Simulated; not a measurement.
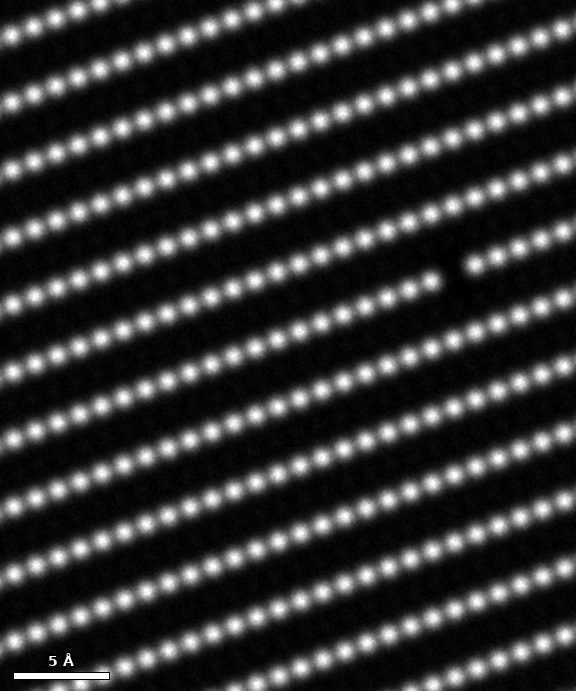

Dark-field STEM-like image of BaO (P6_3/mmc, No. 194) along [310]. The image is simulated as a sum over atoms of Z^1.7, blurred by a 0.82 Å probe (no channelling). The probe carries 25 % of its weight in a tail 2.5 times as wide. Shot noise was added.

The sample is 1 repeat (10.1 Å) thick. One point defect was put into the perfect crystal, without relaxing the atoms around it. Brightness is counted from the darkest point of the image. Host structure: the end point of a relaxation at fixed volume with the program, DFT PBEsol, scalar-relativistic, plane waves, PAW; the starting structure was generated, so it need not be a known form of this composition.

Where is the defect (in Å from the left and the top edge), and what does its contrast suggest?

At about 24 Å from the left and 14 Å from the top. The column has all but vanished there, which points to a vacancy or a much lighter atom. The column holds 1 atom (Ba) through the sample, and one Ba atom is missing, so its peak vanishes.

The PBEsol fixed-volume relaxation behind this (4 atoms in its input) needed 13 s of wall time on 4 threads (processor not recorded). The program was a development build.
